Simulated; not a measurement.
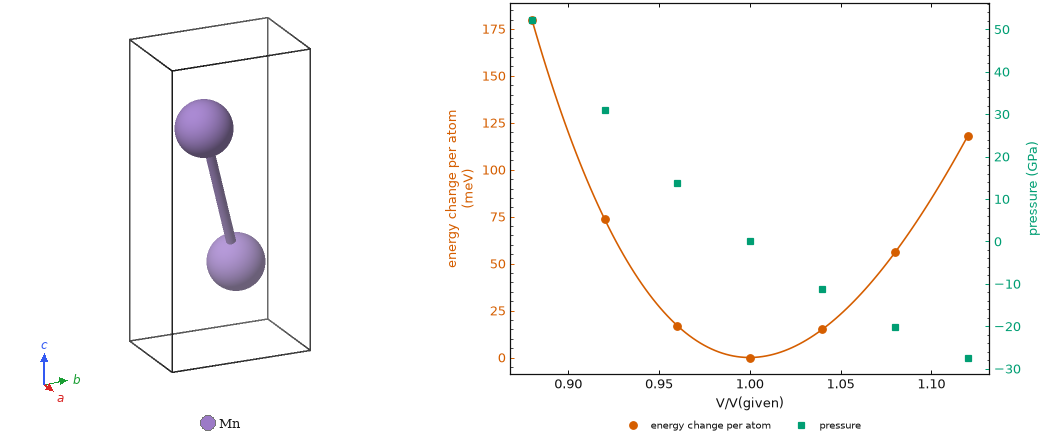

Method: plane-wave DFT, scalar-relativistic PAW made under PBE with cores redone for the functional, no dispersion; the given relaxed cell is scaled uniformly, energy at zero smearing counts from the unscaled cell, pressure at the given Fermi-Dirac smearing is positive in compression. Level: PBEsol, spin-polarised. The state reached is without moments.

wave cutoff 420 eV; smearing width 0.05 eV; k mesh 17×17×9.

Cell as given: a = 2.451 Å, b = 2.451 Å, c = 3.965 Å, α = 90.00°, β = 90.00°, γ = 120.00°; 2 atoms.

Energy change per atom and pressure against V/V(given) for Mn, space group P6_3/mmc (No. 194). The conventional cell is drawn beside the plot.

V(given) is 10.32 Å³/atom.

A third-order Birch–Murnaghan fit gives V0 = 10.32 Å³/atom, B0 = 310 GPa and B′ = 4.3. The energy change per atom is 180 meV at V/V(given) 0.88 and 118 meV at 1.12; the lowest computed point is at V/V(given) 1.00 (0 meV), and no other minimum shows. The pressure falls from 52.28 GPa at V/V(given) 0.88 to −27.36 GPa at 1.12, and changes sign near 1.00.

Note: search for a lower magnetic state is off.

Input of one of the runs behind the figure:
```
crystal:
  lattice:
    - [2.4182839817, 0.0, 0.0]
    - [-1.2091419908, 2.0942953617, 0.0]
    - [0.0, 0.0, 3.911755531]
  atoms:
    - { symbol: Mn, position: [0.3333333333, 0.6666666667, 0.25], spin: 3.0 }
    - { symbol: Mn, position: [0.6666666667, 0.3333333333, 0.75], spin: 3.0 }
hamiltonian:
  xc: pbesol
  pseudopotentials:
    kind: paw
    paw:
      Mn: "pseudopotentials/Mn.paw"
basis:
  ecutwfc: 420
  fft_grid_basis: typed
kpoints:
  mp_grid: { grid: [17, 17, 9], shift: [0, 0, 0] }
magnetization:
  spin_polarized: true
scf:
  occupations: { method: fermi_dirac, width: 0.05 }
  lower_state_search: "off"
output:
  stress: true
```

Run times: 7 timed runs behind this (PBEsol equation of state; inputs of 2 atoms) took 4.9 to 7.6 s of wall time each (median 6.4 s), on 2 threads (processor not recorded). The program was a development build.
